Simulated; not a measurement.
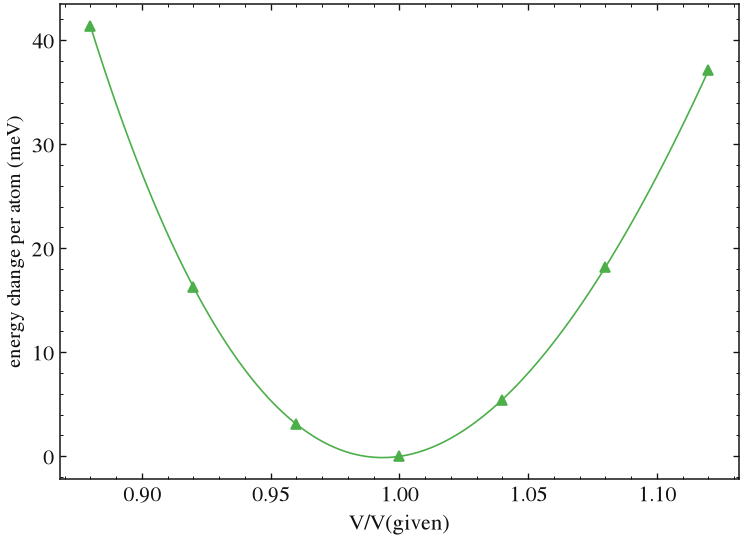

The picture above shows the energy change per atom against V/V(given) for Sc, space group Pm-3m (No. 221).

Structure:
```
CELL_PARAMETERS angstrom
2.99872 0.00000 0.00000
0.00000 2.99872 0.00000
0.00000 0.00000 2.99872
ATOMIC_POSITIONS crystal
Sc 0.00000 0.00000 0.00000
```

Method: plane-wave DFT, scalar-relativistic PAW made under PBE with cores redone for the functional, no dispersion; the given relaxed cell is scaled uniformly, energy at zero smearing counts from the unscaled cell, pressure at the given Fermi-Dirac smearing is positive in compression. Level: BLYP, no spin polarisation.

wave cutoff 420 eV; smearing width 0.1 eV; k mesh 12×12×12.

V(given) is 26.97 Å³/atom.

From this curve and the settings, what does the calculation give for the pressure at the same points?

The pressure falls from 4.98 GPa at V/V(given) 0.88 to −3.08 GPa at 1.12, and changes sign near 1.00.

```csv
V/V(given),pressure (GPa)
0.88,4.98
0.92,3.01
0.96,1.36
1.00,-0.04
1.04,-1.23
1.08,-2.23
1.12,-3.08
```

Cost: 7 timed runs behind this (BLYP equation of state) took 0.6 to 0.82 s of wall time each (median 0.74 s), on 2 threads (processor not recorded). The program was a development build.
